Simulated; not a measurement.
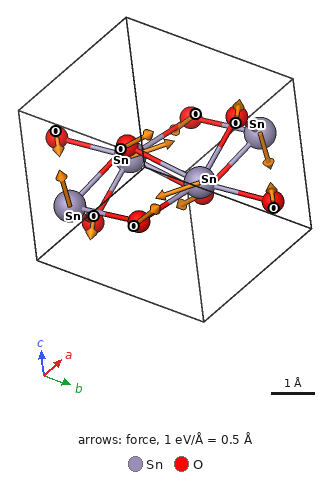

Starting geometry of a crystal of SnO2 (built on the monoclinic host type) with the computed forces as orange arrows. Style: ball-and-stick. Shown: the cell of the calculation, from a free direction.

Theory: DFT, PBE, plane waves, PAW.

Input file:
```yaml
crystal:
  lattice:
    - [4.59401965, 0.0, 0.0]
    - [0.0, 4.64494504, 0.0]
    - [-0.79014512, 0.0, 4.69211806]
  atoms:
    - { symbol: Sn, position: [0.27613578, 0.45806468, 0.70790733] }
    - { symbol: Sn, position: [0.72386422, 0.95806468, 0.79209267] }
    - { symbol: Sn, position: [0.72386422, 0.54193532, 0.29209267] }
    - { symbol: Sn, position: [0.27613578, 0.04193532, 0.20790733] }
    - { symbol: O, position: [0.44799782, 0.74252595, 0.97857799] }
    - { symbol: O, position: [0.55200218, 0.24252595, 0.52142201] }
    - { symbol: O, position: [0.55200218, 0.25747405, 0.02142201] }
    - { symbol: O, position: [0.44799782, 0.75747405, 0.47857799] }
    - { symbol: O, position: [0.06836078, 0.33075888, 0.34625278] }
    - { symbol: O, position: [0.93163922, 0.83075888, 0.15374722] }
    - { symbol: O, position: [0.93163922, 0.66924112, 0.65374722] }
    - { symbol: O, position: [0.06836078, 0.16924112, 0.84625278] }
kpoints:
  mp_grid: { grid: [6, 6, 6] }
hamiltonian:
  xc: pbe
scf:
  occupations: { method: fermi_dirac, width: 0.02 }
relax:
  f_tol: 0.005
  cell: {}
```

Q: Is this structure relaxed? If not, where do the atoms go?

A: It isn't relaxed: the largest force vector, on Sn atoms, is 2.24 eV/Å. The final displacements have little in common with the starting forces (cosine between the two patterns −0.09). The largest moves relative to the cell, 0.53 Å, are those of O5, O6, O7 and O8. O5 goes along [−1 1 −3]. By element the largest moves are O 0.53 Å, Sn 0.35 Å. The drawn cell changes as follows: a 4.594 → 5.305 Å (+15.5 %), b 4.645 → 4.790 Å (+3.1 %), c 4.758 → 5.824 Å (+22.4 %), β 99.6° → 90.0°; the volume changes by +47.8 %. Near-neighbour distances that change, for instance: Sn1–O7 2.018 → 3.365 Å, Sn1–O11 1.843 → 2.088 Å, Sn1–O12 1.831 → 2.064 Å, Sn1–O9 1.917 → 2.135 Å. Near contacts open: Sn1–O7 (2.02 → 3.37 Å), Sn2–O8 (2.02 → 3.37 Å), Sn3–O5 (2.02 → 3.37 Å), Sn4–O6 (2.02 → 3.37 Å). Bond angles that change, for instance: O7–Sn3–O8 115.7° → 93.8°, Sn1–O6–Sn2 106.0° → 126.5°, Sn3–O9–Sn4 145.7° → 126.5°. The space group (tolerance 0.01 Å) goes from P2_1/c (No. 14) to Pbcn (No. 60). The energy falls by 1326 meV per atom in 16 accepted moves (20 points after the start). The largest force component goes from 2 to 0.00018 eV/Å. Pressure: 150.93 GPa at the start and 0.00 GPa at the end. The SCF was repeated 4 times at an unchanged geometry on a basis and grid sized afresh for the cell, which shifted the energy by 119 meV per atom at most. Cost: 4.5 min on 1 × NVIDIA H100 80GB HBM3 with 2 threads of AMD EPYC 7R13 Processor (Zen 3), on a shared host, peak memory 1.4 GiB.
